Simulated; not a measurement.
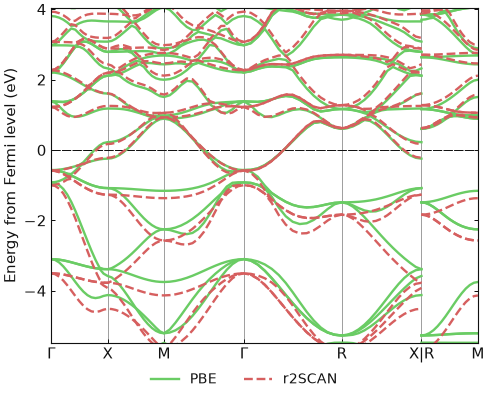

Band structures of Sc₃InN, space group Pm-3m (No. 221), 5 atoms in the cell, by two methods on the same cell. Each is counted from its own Fermi level.

**What changes from one method to the other?**

Both give a metal. The 7 bands that come within 1 eV of the Fermi level differ by 0.13 eV on average and by 0.39 eV at most (at X).

Settings. PBE: DFT PBE, scalar-relativistic, plane waves, PAW, no spin polarisation, 8×8×8 k mesh, 420 eV cutoff, Gaussian smearing of 0.1 eV. r2SCAN: DFT r2SCAN, scalar-relativistic, plane waves, PAW, no spin polarisation, 8×8×8 k mesh, 500 eV cutoff.

The structure is an invented one, so it need not be a known or stable phase. The electron count is odd and the run has no spin polarisation, so a magnetic state may lie lower.

Wall times with 5 atoms in the input: r2SCAN single point, 33 s; PBE single point, 40 s. They ran on one thread of AMD EPYC 9R45 (Zen 5). This isn't a like-for-like benchmark. The hosts were shared, so the times are rough. The program was a development build.
